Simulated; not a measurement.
**ScOF: density, localisation and related maps**

Input

```
crystal:
  lattice:
    - [3.5983741848, 0.0, 0.0]
    - [-1.7991870924, 3.1162834564, 0.0]
    - [0.0, 0.0, 5.3757848558]
  atoms:
    - { symbol: Sc, position: [0.0, 0.0, 0.0] }
    - { symbol: Sc, position: [0.0, 0.0, 0.5] }
    - { symbol: O, position: [0.3333333333, 0.6666666667, 0.25] }
    - { symbol: O, position: [0.6666666667, 0.3333333333, 0.75] }
    - { symbol: F, position: [0.3333333333, 0.6666666667, 0.75] }
    - { symbol: F, position: [0.6666666667, 0.3333333333, 0.25] }
kpoints:
  mp_grid: { grid: [12, 12, 6] }
  band_path:
    path:
      - [0.0, 0.0, 0.0]
      - [0.5, 0.0, 0.0]
      - [0.3333333333, 0.3333333333, 0.0]
      - [0.0, 0.0, 0.5]
      - [0.5, 0.0, 0.5]
      - [0.3333333333, 0.3333333333, 0.5]
    npoints: 1
hamiltonian:
  xc: r2scan
  dispersion: rvv10
scf:
  occupations: { method: fermi_dirac, width: 0.03 }
  n_extra_bands: 5
output:
  forces: true
  stress: true
  eigenvalues: true
  write_density: true
  write_potential: true
  elf: true
  volumetric_format: npy
```

Command:

```sh
dft run input.yaml --threads 2 --pin off --max-ram 2211MiB --backend cpu --events-out ev --progress --plain --runs-dir out
```

Below, planes, directions and counts refer to the conventional cell (a = 3.60 Å, b = 3.60 Å, c = 5.38 Å, α = 90.00°, β = 90.00°, γ = 120.00°).

Space group P6₃/mmc; a cell that goes back to a database of computed crystals (as listed there, or changed since), not necessarily the ambient phase; started from the LiBC-194 prototype, which need not be the ambient phase.

These are results of an electronic-structure code, DFT, r2SCAN+rVV10, plane waves, PAW, not measurements.

In a PAW calculation such maps are meaningful between the atoms, not at the nuclei.

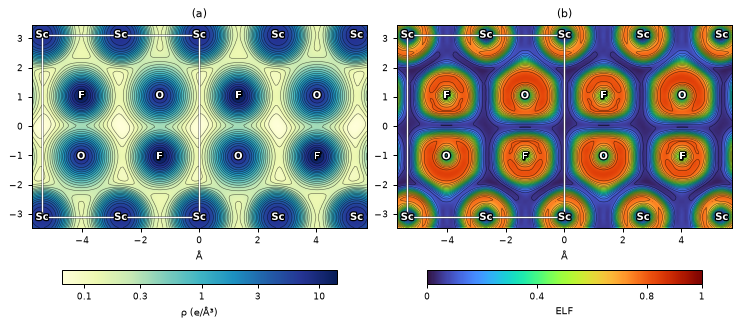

Figure 1. (a) valence charge density (pseudo); (b) electron localisation function on the (110) plane of the conventional cell.

> Interpret the plot.

The section cuts through Sc, O and F sites. Sc–O (2.47 Å): ρ at the midpoint is about 0.23 e/Å³; the ELF is about 0.15 at the midpoint (no localised pair shows between them). Sc–F (2.47 Å): the density is about 0.17 e/Å³ at the midpoint; the ELF is about 0.05 at the midpoint: no shared electron pair shows on this line. Between the atoms the lowest density in this plane is 0.06 e/Å³. The features right at Sc lie inside the PAW spheres, where the map follows smoothed inner orbitals and isn't to be read closely.

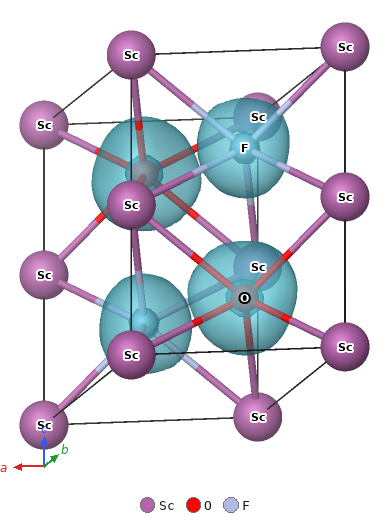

Figure 2. Isosurface of the electron localisation function at 0.65 (cyan), seen at an oblique angle. Only the valence region is drawn (cores and ρ < 0.01 e/Å³ removed). Sticks mark near contacts.

> Where are the electrons localised?

The ELF exceeds this value in two regions wrapped around F (the valence shell of each) and two regions wrapped around O (the valence shell of each), counted in one cell of 6 atoms. Any copies at cell faces, edges or corners count once.

Run time: the r2SCAN+rVV10 single point behind this (6 atoms in its input) took 15 s on 2 threads of Arm Neoverse V1, with a peak memory of 0.61 GiB. The host was shared, so the time is rough. The program was a development build.
